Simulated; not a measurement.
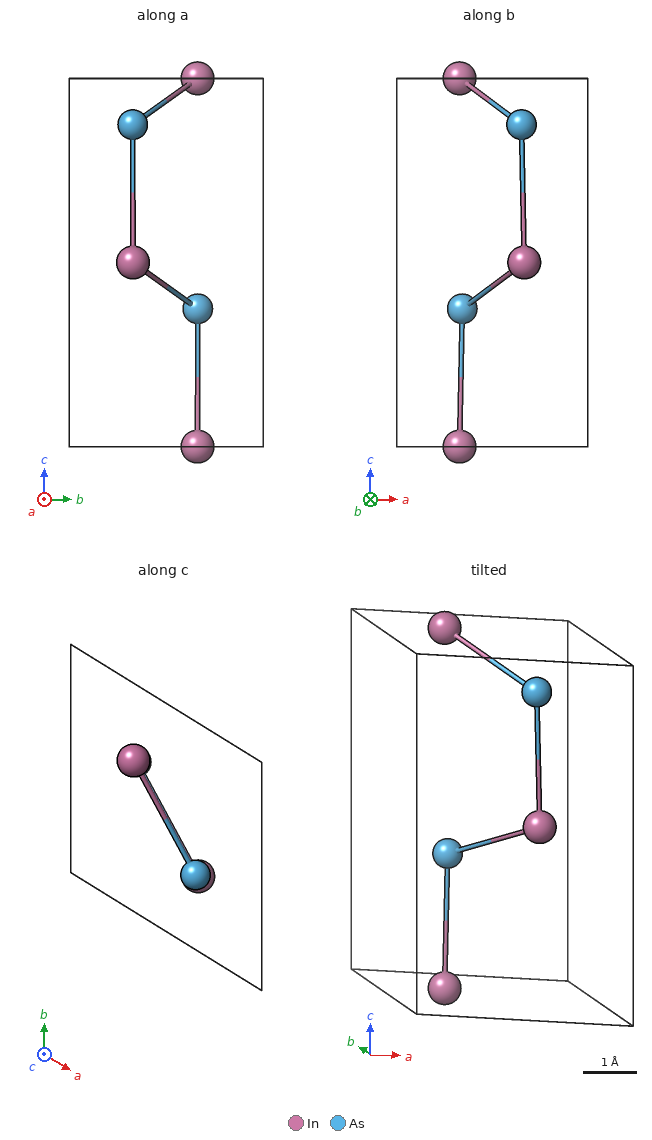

Structure drawing (ball-and-stick), viewed along the a axis, along the b axis, along the c axis and slightly off an axis. Thin lines show the unit cell, with boundary atoms drawn in all their periodic places.

Lattice parameters: a = 4.313 Å, b = 4.387 Å, c = 7.079 Å, α = 90.00°, β = 90.00°, γ = 121.71°. Put a along x and b in the xy plane.

From the views, write a POSCAR file, with free fractional coordinates to two decimals.

```
In As
1.0
     4.313    0.000    0.000
    -2.306    3.732    0.000
     0.000    0.000    7.079
In As
2 2
Direct
  0.33 0.66 0.00
  0.67 0.33 0.50
  0.34 0.66 0.37
  0.65 0.33 0.87
```

The model was built from a structure type filled with these elements by a generator (whether the compound takes this form wasn't checked). The cell was then strained or its atoms displaced on purpose. A calculation with the program used it as input.

Cost: the r2SCAN single point behind this (4 atoms in its input) took 4 min on 2 threads of Arm Neoverse N1, with a peak memory of 1.1 GiB. The host was shared with other jobs. The program was a development build.
